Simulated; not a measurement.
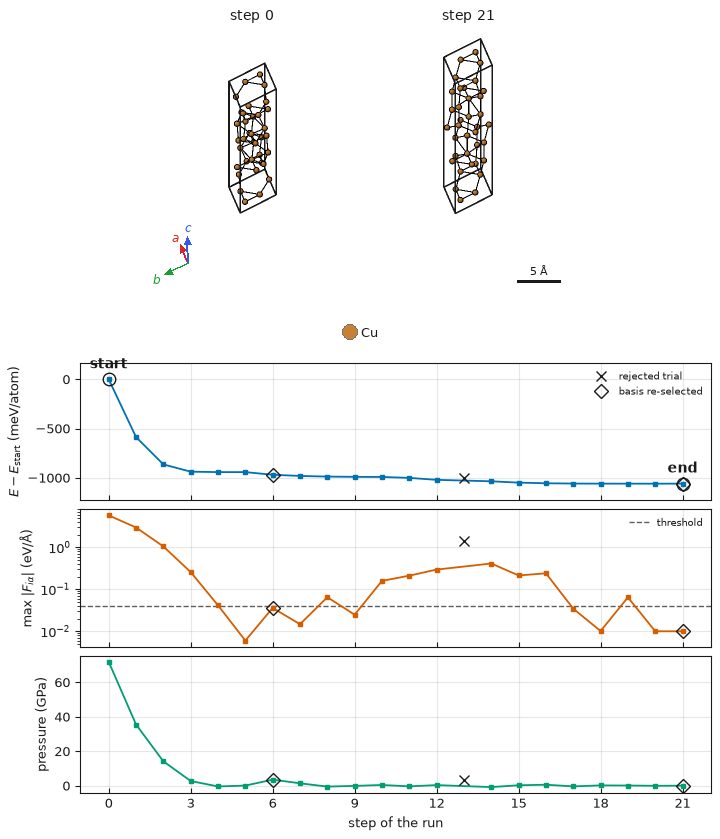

First and last geometry of a relaxation of solid Cu (built on the alpha-boron_166 type) (coarse preliminary run), with the history of the run. Style: ball-and-stick. Shown: the conventional cell (3 times the calculation's cell), from a free direction. Lengths and directions refer to the drawn axes.

Case: alpha-boron type (R-3m, No. 166).

These are results of DFT PBE, scalar-relativistic, plane waves, PAW, not measurements.

Input file:
```yaml
crystal:
  lattice:
    - [2.9140612263, 1.6824340335, 4.9696463154]
    - [-2.9140612263, 1.6824340335, 4.9696463154]
    - [0.0, -3.3648680668, 4.9696463154]
  atoms:
    - { symbol: Cu, position: [0.01019, 0.65361, 0.01019] }
    - { symbol: Cu, position: [0.01019, 0.01019, 0.65361] }
    - { symbol: Cu, position: [0.65361, 0.01019, 0.01019] }
    - { symbol: Cu, position: [0.98981, 0.34639, 0.98981] }
    - { symbol: Cu, position: [0.34639, 0.98981, 0.98981] }
    - { symbol: Cu, position: [0.98981, 0.98981, 0.34639] }
    - { symbol: Cu, position: [0.22118, 0.6306, 0.22118] }
    - { symbol: Cu, position: [0.22118, 0.22118, 0.6306] }
    - { symbol: Cu, position: [0.6306, 0.22118, 0.22118] }
    - { symbol: Cu, position: [0.77882, 0.3694, 0.77882] }
    - { symbol: Cu, position: [0.3694, 0.77882, 0.77882] }
    - { symbol: Cu, position: [0.77882, 0.77882, 0.3694] }
basis:
  ecutwfc: 420
kpoints:
  mp_grid: { grid: [6, 6, 6] }
hamiltonian:
  xc: pbe
scf:
  occupations: { method: gaussian, width: 0.1 }
  lower_state_search: "off"
output:
  forces: true
  stress: true
  eigenvalues: true
relax:
  adjacent_minimum: "off"
  f_tol: 0.04
  max_steps: 70
  cell: { stress_tol: 0.4 }
```

### Read the history and describe the run.

It converged. After 18 accepted moves (21 points after the start) the energy has fallen by 1059 meV per atom. Largest force component: 5.8 eV/Å at the start, 0.01 eV/Å at the end. The pressure goes from 71.87 to 0.07 GPa. The line search rejected the trial step at point 13 of the run, counted from 0. The SCF was repeated twice at an unchanged geometry on a basis and grid sized afresh for the cell, which shifted the energy by 26.8 meV per atom at most. The largest moves relative to the cell, 0.80 Å, are those of Cu1, Cu2, Cu3, Cu4, Cu5 and Cu6. Cu5 goes along [2 1 0]. Cell: a = b 5.828 → 5.963 Å (+2.3 %), c 14.909 → 18.271 Å (+22.5 %). Volume +28.3 %. Among the contacts that change: Cu1–Cu2 2.078 → 3.514 Å, Cu1–Cu2 (another image) 3.750 → 2.449 Å, Cu1–Cu7 2.133 → 2.550 Å, Cu1–Cu4 1.980 → 2.356 Å. New near contacts form: Cu1–Cu2 (another periodic image) (3.75 → 2.45 Å), Cu1–Cu3 (another periodic image) (3.75 → 2.45 Å), Cu2–Cu3 (another periodic image) (3.75 → 2.45 Å), Cu4–Cu5 (another periodic image) (3.75 → 2.45 Å). Near contacts open: Cu1–Cu2 (2.08 → 3.51 Å), Cu1–Cu3 (2.08 → 3.51 Å), Cu2–Cu3 (2.08 → 3.51 Å), Cu4–Cu5 (2.08 → 3.51 Å). Bond angles that change, for instance: Cu3–Cu5–Cu11 129.2° → 165.3°, Cu7–Cu5–Cu8 107.0° → 95.2°, Cu3–Cu5–Cu7 124.0° → 113.6°. The space group stays R-3m (No. 166).

```tsv
step	E − E(0), meV/atom	largest force component, eV/Å	pressure, GPa	volume, Å³/atom	note
0	0.00	5.7817	71.87	12.182	
1	-586.21	2.9754	35.54	13.616	
2	-863.59	1.0536	14.18	15.017	
3	-937.34	0.2585	2.77	16.123	
4	-941.62	0.0417	-0.38	16.426	
5	-941.83	0.0060	0.13	16.361	
6	-968.66	0.0363	3.56	16.361	same geometry, new basis
7	-980.57	0.0148	1.45	16.745	
8	-987.21	0.0652	-0.47	17.020	
9	-989.70	0.0250	-0.05	16.789	
10	-991.11	0.1596	0.47	16.318	
11	-1000.46	0.2124	-0.32	16.010	
12	-1020.27	0.2965	0.40	15.268	
13	-1000.20	1.3952	3.30	14.746	rejected
14	-1035.04	0.4134	-0.74	15.419	
15	-1048.42	0.2147	0.30	15.344	
16	-1055.12	0.2416	0.63	15.482	
17	-1057.91	0.0348	-0.35	15.659	
18	-1058.80	0.0102	0.24	15.575	
19	-1059.00	0.0647	0.16	15.626	
20	-1059.23	0.0101	0.00	15.627	
21	-1058.66	0.0101	0.07	15.627	same geometry, new basis
```

The PBE cell relaxation behind this (12 atoms in its input) took 2.6 min (wall time) on 4 threads (processor not recorded). The program was a development build.
